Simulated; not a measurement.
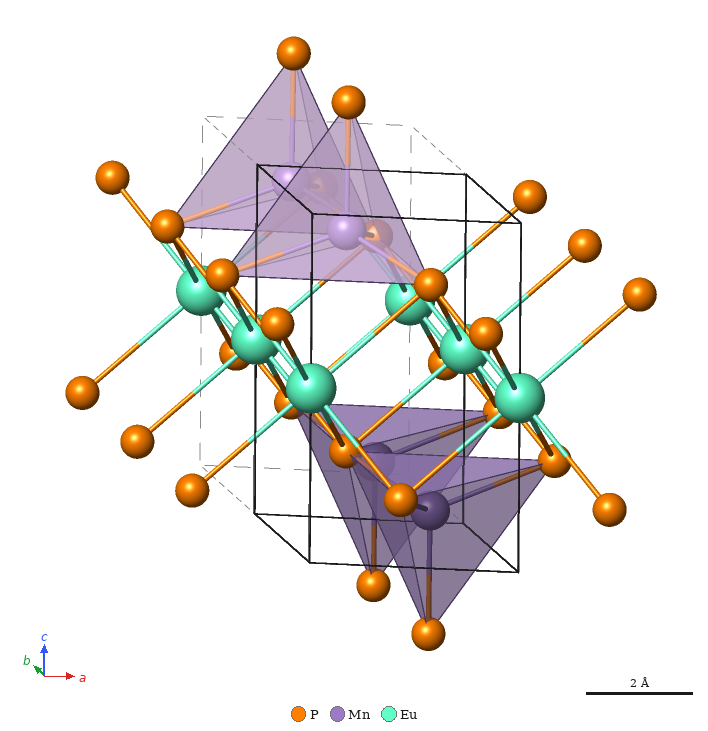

Crystal structure, polyhedral style, seen slightly off an axis. The solid frame is a single unit cell within a 1×2×1 block. Some neighbours outside the box are added.

Cell parameters: a = 4.06 Å, b = 3.98 Å, c = 6.84 Å, α = 91.61°, β = 88.42°, γ = 119.11°.

The composition is EuMn₂P₂.

To which atoms is each Eu bonded?

Answer. Six P in an octahedral arrangement at about 2.9 to 3.0 Å. Some metal-metal contacts may not be counted.

How do the bonded atoms link up through the crystal?

Answer. The bonds build a three-dimensional framework.

Which symmetric structure lies closest to this one?

Answer. It is a distorted form of a primitive hexagonal structure, space group P-3m1 (No. 164) within 0.45 Å: CaAl₂Si₂ type.

Which coordination polyhedra are shown, and how do they join?

Answer. The polyhedra are MnP4 tetrahedra; they share corners and edges.

About the cell: it is a known structure type with the cell strained and the atoms shaken on purpose, and it is unrelaxed. An electronic-structure calculation with the program was run on it.

At this level of theory the cell isn't at rest (force components up to 0.7 eV/Å), so its distances can differ from those at equilibrium, the more so the softer the solid.

Cost: the run behind this (5 atoms in its input) took 2.3 min of wall time on one thread (processor not recorded). The program was a development build.
